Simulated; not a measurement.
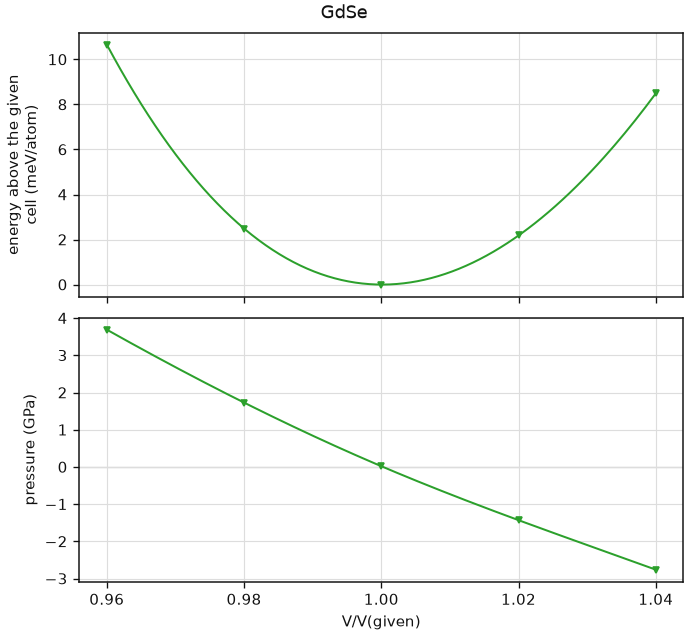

Plotted: energy above the given cell and pressure against V/V(given) for GdSe, space group Fm-3m (No. 225) (cell built by us, not taken from a database).

The given structure:
```xyz
2
Lattice="0.0000 2.9058 2.9058 2.9058 0.0000 2.9058 2.9058 2.9058 0.0000" Properties=species:S:1:pos:R:3 pbc="T T T"
Gd    2.9058    2.9058    2.9058
Se    0.0000    0.0000    0.0000
```

Method: plane-wave density functional theory, PAW datasets, Gaussian smearing 0.05 eV: equation of state, the given zero-pressure cell scaled in volume with shape and atoms relaxed (as far as symmetry leaves them free). Level: r2SCAN with D4, collinear spin. Hubbard U_eff: Gd 4 eV. The state reached is ferromagnetic.

exact exchange fraction 0; fraction rule fixed; exchange screening 0 1/Å; wave cutoff 500 eV; k mesh 8×8×8.

V(given) is 24.54 Å³/atom.

Q: Where is the energy above the given cell lowest, and are there other minima?

A: The lowest computed point is at V/V(given) 1.00 (0.00 meV/atom), and no other minimum shows.

Q: What does the pressure do across the range?

A: It falls from 3.69 GPa at V/V(given) 0.96 to −2.76 GPa at 1.04, and changes sign near 1.00.

Caveats: filled bands differ between k-points; no spin-orbit coupling, which matters for these elements; not tested for a lower state; state of the open shells carried from another run.

Time and hardware: 5 of the runs behind this (inputs of 2 atoms) took 6 to 7.1 s of wall time each (median 6.7 s), on 4 threads of Arm Neoverse V2. Launch command: `dft run input.yaml --threads 4 --pin off --max-ram 6144MiB --backend cpu --events-out ev --progress --plain --runs-dir out`. The hosts were shared, and the program was a development build.
